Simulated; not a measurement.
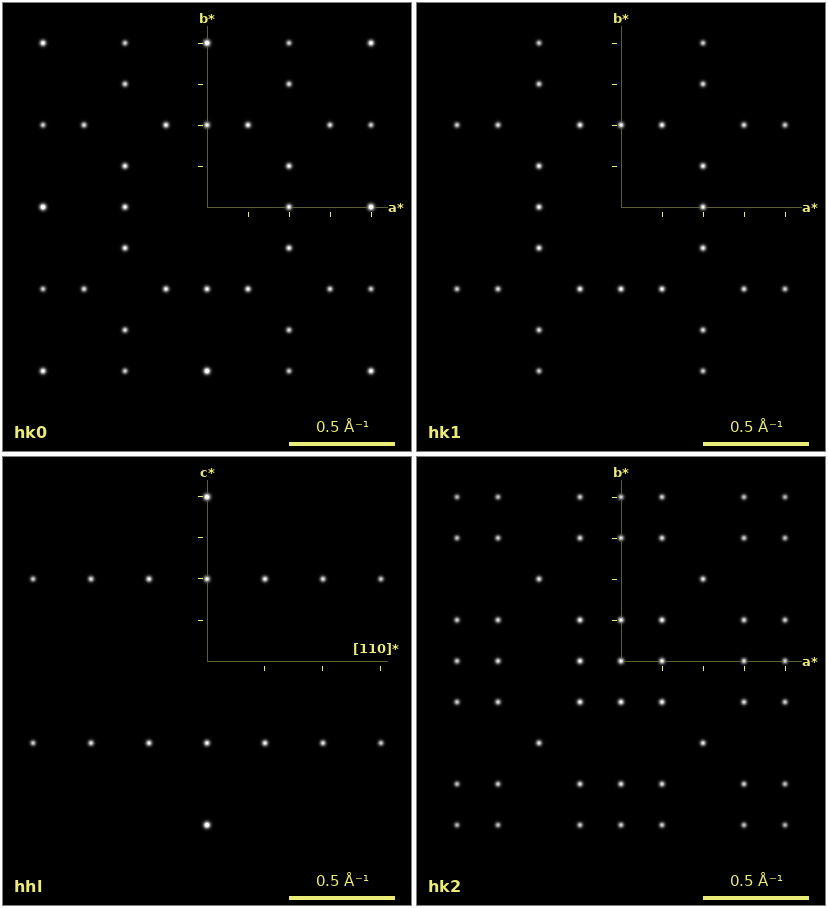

Four undistorted layers of reciprocal space, calculated for a single crystal (X-rays, kinematic |F|², B = 0.5 Å²). Tick marks count the reciprocal lattice steps of the conventional cell along each axis.

Question: Read the reciprocal cell and give the direct cell.

Answer: a* = 0.197, b* = 0.197, c* = 0.197 Å⁻¹; the cell is cubic with a = 5.09 Å.

Question: List the systematic absences.

Answer: Reflections are present only under these conditions. hkl: no condition; hk0: no condition; hhl: l = 2n; h00: h = 2n. The lattice is primitive (P). Further gaps, such as 0 4 1, 4 0 1, 1 4 0, come from atoms on special positions, not from the group's general conditions. A few very weak reflections are below the display threshold.

Question: Which space groups fit?

Answer: The intensities have Laue symmetry m-3m (the hk0 layer shows 4mm, hk1 shows 4mm). With these conditions the candidates are P-43n (No. 218), Pm-3n (No. 223). Diffraction geometry alone does not choose among them; the structure has Pm-3n. The compound is Pt. Structure: the input geometry of an electronic-structure calculation (not necessarily at equilibrium); the starting structure was generated, so it need not be a known form of this composition.

Time and hardware: the calculation behind this (8 atoms in its input) took 2.5 s of wall time on 4 threads of Arm Neoverse V1, with a peak memory of 0.57 GiB. The command was `dft run input.yaml --threads 4 --pin off --max-ram 8192MiB --backend cpu --events-out ev --progress --plain --runs-dir out`. The host was shared, and the program was a development build.
